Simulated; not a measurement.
## Run report: BAs, geometry relaxation (part 2 of 2)

BAs (Fm-3m, 2 atoms in the cell); DFT, LDA, PAW with the program's default frozen-core files, scalar-relativistic, no spin polarisation; cutoff 420 eV, 16×16×16 k-mesh, Fermi–Dirac smearing of 0.08 eV. The structure was built on a prototype by a generator; it need not be a known phase. It belongs to a series of runs on one base structure; here: cell relaxed at zero pressure.

Geometry of the input (Å; fractional positions):
```
0.0000  2.1544  2.1544
2.1544  0.0000  2.1544
2.1544  2.1544  0.0000
B  0.0000  0.0000  0.0000
As 0.5000  0.5000  0.5000
```

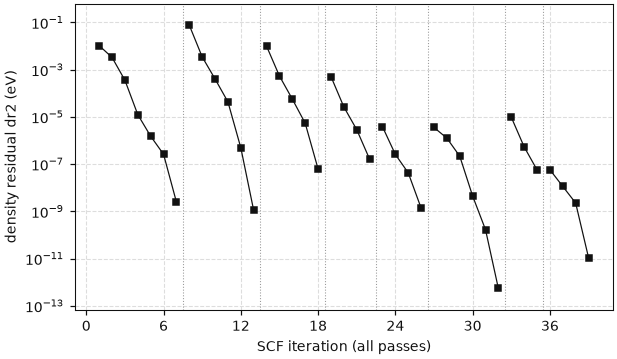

*Convergence of the self-consistent field: density residual dr2 against the SCF iteration. The dotted lines part the SCF passes of the relaxation: geometry steps, rejected trials and re-solves on a re-selected basis.*

The 8 passes take 3 to 7 iterations each, 39 in all.

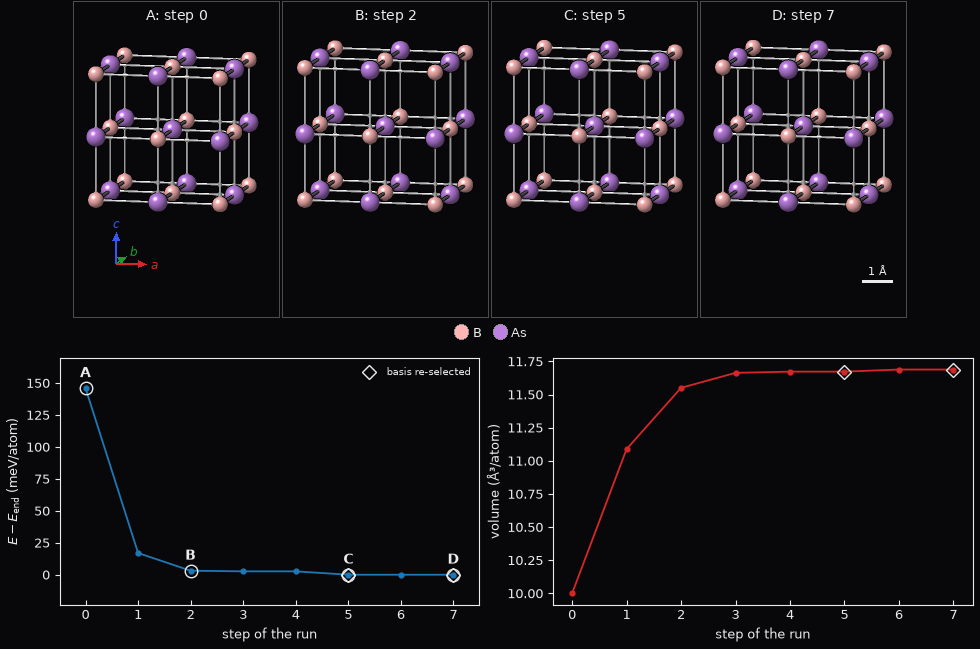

*Frames of the relaxation (ball-and-stick view of the cell 4 times as large as that of the calculation, set on its symmetry axes, seen slightly off an axis) above the curves, on which the letters mark them (the first geometry is step 0 here and step 1 in the log).*

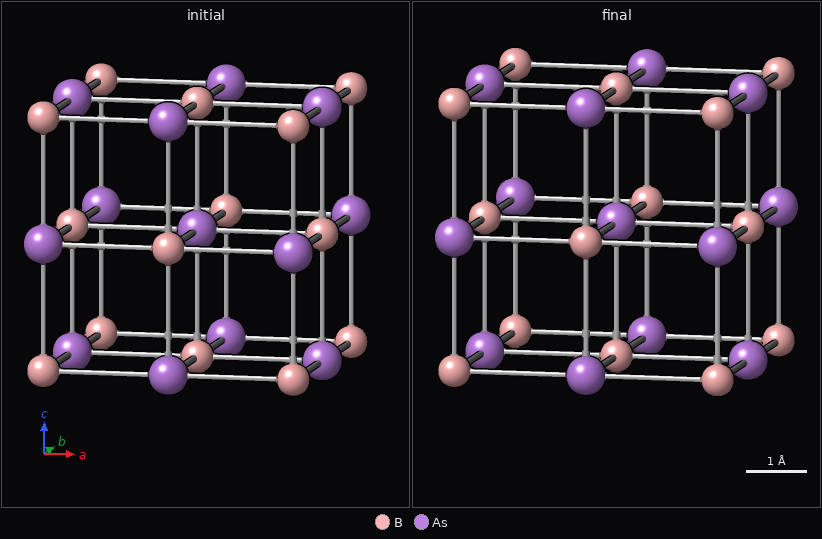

*Before (left) and after (right) the relaxation, at one scale (ball-and-stick view of the cell 4 times as large as that of the calculation, set on its symmetry axes, seen slightly off an axis).*

The atoms keep their places relative to the cell (all moves are under 0.005 Å). Cell: a = b = c 4.309 → 4.539 Å (+5.3 %). Volume +16.9 %. Among the contacts that change: B1–As2 2.154 → 2.269 Å. The space group stays Fm-3m (No. 225). Over 5 geometry steps the energy falls by 146 meV per atom. All forces vanish by symmetry, so only the cell relaxes. The pressure goes from 31.67 to 0.00 GPa. The energy change given includes the shifts at the re-selections in mid-walk, which come without any move. A last SCF at the same geometry on a re-selected plane-wave basis shifts the energy by next to nothing (0.0 meV per atom). (Atoms are counted from 1 in the order of the input.)

```
basis re-selected at this cell: Δ(F+E_penalty+E_count) = -2.276e-5 eV, ΔP = -0.000 GPa vs the last step (what re-selecting the basis moved, of the pressure what is left beyond the Pulay correction that the steps carried, after the strain that the cell walked since its last selection, with what the two solves' SCF thresholds leave and, on support functions, any second-order correction that the steps lacked; it is no measure of the basis error at this ecutwfc). This SCF's stress stands 4.52e-3 GPa from its target on what of the cell is left free (relax.cell.stress_tol is 5.00e-2 GPa) and its largest allowed force component is 1.15e-31 eV/Å (relax.f_tol is 5.00e-3 eV/Å): within both
SCF converged after 4 iterations
Free energy (F): -4921.786411 eV
Harris-Foulkes:  -4921.786411 eV  (|F-HF|=0.00e0)
Internal energy: -4921.770107 eV  (E = F + TS)
E sigma→0 (E₀):  -4921.778259 eV
Entropy (-TS):   -0.016304 eV (-8.152 meV/atom)
Fermi energy:    13.431601 eV
--- Per-component energies (eV) ---
  E_band       = -171.583224
  E_kinetic    = 150.753365
  E_local      = -1480.186668  (includes V_loc(G=0)·N_el)
  E_nonlocal   = -651.200215
  E_hartree    = 852.435132
  E_xc         = -111.367537
  E_vxc        = -118.239169  (∫ρ·V_xc dr)
  E_paw        = -1826.956047  (= ΣΔE_a)
  E_vpaw       = 222.419177  (= ΣTr[D̂ρ^β])
  E_aug_tail   = 0.000008  (compensation charges beyond the density's cutoff)
  E_ewald      = -1857.369210
  E_core_change = 2.121064  (= ΣΔE_core)
  E_smearing   = -0.016304  (= −TS)
  E_closure    = 0.000000  (closes the sum)
  Σ components = -4921.786411   (vs F -4921.786411, Δ=0.00e0)
--- Forces (eV/Å), atoms counted from 1 ---
  atom   1  B     -0.00000000     0.00000000     0.00000000
  atom   2  As    -0.00000000     0.00000000    -0.00000000
  max |Σ_I F_I| component: 8.22e-31 eV/Å
--- Stress (GPa, compression-positive) ---
        0.004519       0.000000      -0.000000
        0.000000       0.004519      -0.000000
        0.000000      -0.000000       0.004519
  P = ⅓ Tr σ = 0.0045 GPa (0.045 kbar)
--- Band table (eV; the first three rows and the last of 145) ---
  k-point 0: bands = ["-22.7252", "-22.7252", "-22.7252", "-22.7252", "-22.7252", "-2.9518", "13.3783", "13.3783", "13.3783", "17.5405", "21.3220", "21.3220", "21.3220"]
  k-point 1: bands = ["-22.7255", "-22.7255", "-22.7251", "-22.7245", "-22.7245", "-2.8747", "12.8061", "13.3705", "13.3705", "17.8091", "20.9045", "20.9045", "21.1939"]
  k-point 2: bands = ["-22.7263", "-22.7263", "-22.7247", "-22.7227", "-22.7227", "-2.6438", "11.4969", "13.3572", "13.3572", "18.1969", "19.9646", "19.9646", "20.8585"]
  k-point 144: bands = ["-22.7343", "-22.7219", "-22.7186", "-22.7186", "-22.7025", "2.9626", "6.4629", "6.7634", "6.7634", "16.5880", "17.9977", "22.9259", "22.9259"]
--- Relaxed structure (6 steps of the walk, 6 accepted, 2 SCFs on fresh bases) ---
  F+E_penalty+E_count = -4921.78641074 eV   max|allowed force component| = 1.150e-31 eV/Å   (the final SCF, on the basis selected at the relaxed cell)
  cell:  # Å, volume = 23.3780 Å³
    - [2.1305028919905106e-33, 2.269477421998859, 2.269477421998859]
    - [2.269477421998859, -3.2164582031257585e-34, 2.269477421998859]
    - [2.269477421998859, 2.269477421998859, -2.22922526439182e-34]
  atoms:
    - { symbol: B, position: [-2.3279622198748924e-35, 1.5830143095148035e-35, 4.562805950955032e-35] }
    - { symbol: As, position: [0.5, 0.5, 0.5] }
```

## File rho_z.tsv
```
# z_ang	rho[e/angstrom^3]
# format = dft-planar-average/11
# lattice	0.000000000	2.269477422	2.269477422
# lattice	2.269477422	-0.000000000	2.269477422
# lattice	2.269477422	2.269477422	-0.000000000
# sites	2
# site	5	0.000000000	0.000000000	-0.000000000
# site	33	2.269477422	2.269477422	2.269477422
0.000000	3.197066e-1
0.133730	3.238709e-1
0.267460	3.350038e-1
0.401191	3.501779e-1
0.534921	3.686051e-1
0.668651	3.969121e-1
0.802381	4.539450e-1
0.936112	5.726323e-1
1.069842	7.910522e-1
1.203572	1.123062e0
1.337302	1.518424e0
1.471033	1.853070e0
1.604763	1.985685e0
1.738493	1.853070e0
1.872223	1.518424e0
2.005954	1.123062e0
2.139684	7.910522e-1
2.273414	5.726323e-1
2.407144	4.539450e-1
2.540875	3.969121e-1
2.674605	3.686051e-1
2.808335	3.501779e-1
2.942065	3.350038e-1
3.075796	3.238709e-1
```

## Trajectory as extended XYZ (Å, eV, eV/Å), 8 frames, from step=1 to step=8
```
2
Lattice="0.0000 2.1544 2.1544 2.1544 0.0000 2.1544 2.1544 2.1544 0.0000" Properties=species:S:1:pos:R:3:forces:R:3 step=1 energy=-4921.49442 pressure_GPa=31.67
B     0.0000    0.0000    0.0000    0.0000   0.0000   0.0000
As    2.1544    2.1544    2.1544    0.0000   0.0000   0.0000
2
Lattice="0.0000 2.2299 2.2299 2.2299 0.0000 2.2299 2.2299 2.2299 0.0000" Properties=species:S:1:pos:R:3:forces:R:3 step=2 energy=-4921.75243 pressure_GPa=8.52
B     0.0000    0.0000    0.0000    0.0000   0.0000   0.0000
As    2.2299    2.2299    2.2299    0.0000   0.0000   0.0000
2
Lattice="0.0000 2.2605 2.2605 2.2605 0.0000 2.2605 2.2605 2.2605 0.0000" Properties=species:S:1:pos:R:3:forces:R:3 step=3 energy=-4921.78013 pressure_GPa=1.61
B     0.0000    0.0000    0.0000    0.0000   0.0000   0.0000
As    2.2605    2.2605    2.2605    0.0000   0.0000   0.0000
2
Lattice="0.0000 2.2679 2.2679 2.2679 0.0000 2.2679 2.2679 2.2679 0.0000" Properties=species:S:1:pos:R:3:forces:R:3 step=4 energy=-4921.78113 pressure_GPa=0.12
B     0.0000    0.0000    0.0000    0.0000   0.0000   0.0000
As    2.2679    2.2679    2.2679    0.0000   0.0000   0.0000
2
Lattice="0.0000 2.2684 2.2684 2.2684 0.0000 2.2684 2.2684 2.2684 0.0000" Properties=species:S:1:pos:R:3:forces:R:3 step=5 energy=-4921.78112 pressure_GPa=0.00
B     0.0000    0.0000    0.0000    0.0000   0.0000   0.0000
As    2.2684    2.2684    2.2684    0.0000   0.0000   0.0000
2
Lattice="0.0000 2.2684 2.2684 2.2684 0.0000 2.2684 2.2684 2.2684 0.0000" Properties=species:S:1:pos:R:3:forces:R:3 step=6 energy=-4921.78639 pressure_GPa=0.20
B     0.0000    0.0000    0.0000    0.0000   0.0000   0.0000
As    2.2684    2.2684    2.2684    0.0000   0.0000   0.0000
2
Lattice="0.0000 2.2695 2.2695 2.2695 0.0000 2.2695 2.2695 2.2695 0.0000" Properties=species:S:1:pos:R:3:forces:R:3 step=7 energy=-4921.78639 pressure_GPa=0.00
B     0.0000    0.0000    0.0000    0.0000   0.0000   0.0000
As    2.2695    2.2695    2.2695    0.0000   0.0000   0.0000
2
Lattice="0.0000 2.2695 2.2695 2.2695 0.0000 2.2695 2.2695 2.2695 0.0000" Properties=species:S:1:pos:R:3:forces:R:3 step=8 energy=-4921.78641 pressure_GPa=0.00
B     0.0000    0.0000    0.0000    0.0000   0.0000   0.0000
As    2.2695    2.2695    2.2695    0.0000   0.0000   0.0000
```

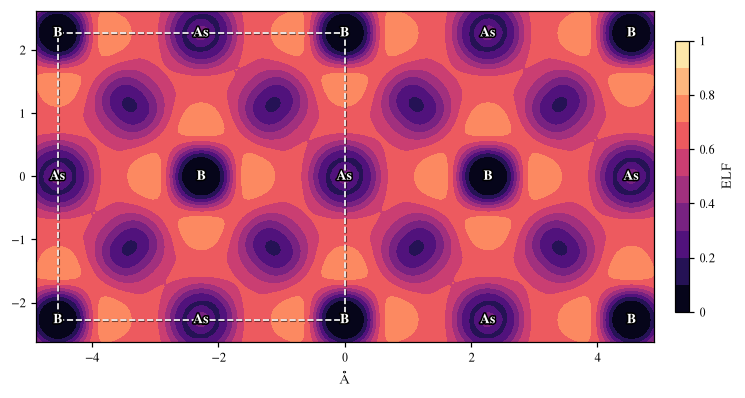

*ELF on the (010) plane of the conventional cell.*

The plotted fields are those of the smooth pseudo-waves, so they aren't physical inside the PAW spheres.

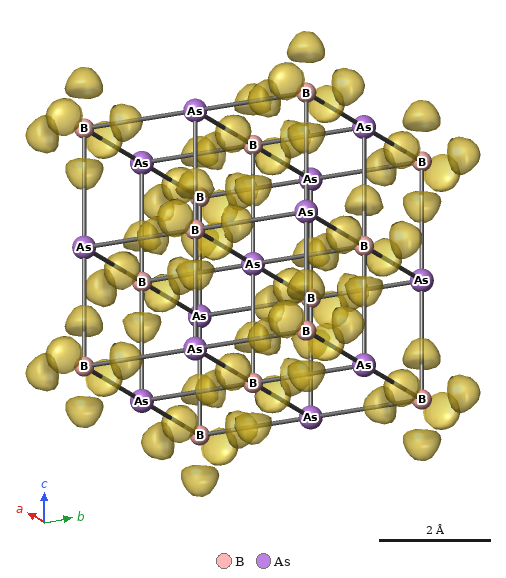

*Isosurface of the electron localisation function at 0.7 (yellow), seen at an oblique angle. Core shells and regions of very low density are left out. Sticks mark near contacts. The outline is the cell set on symmetry axes.*

Along the contacts the grid gives the following. B–As (2.27 Å): the ELF peaks at about 0.80 between the atoms, which marks a shared electron pair.

Run time: the run behind this (2 atoms in its input) took 20 s of wall time on one thread of Arm Neoverse V1, with a peak memory of 0.34 GiB. The command was `dft run input.yaml --threads 1 --pin off --max-ram 3584MiB --backend cpu --events-out ev --progress --plain --runs-dir out`. The host was shared with other jobs. The program was a development build.
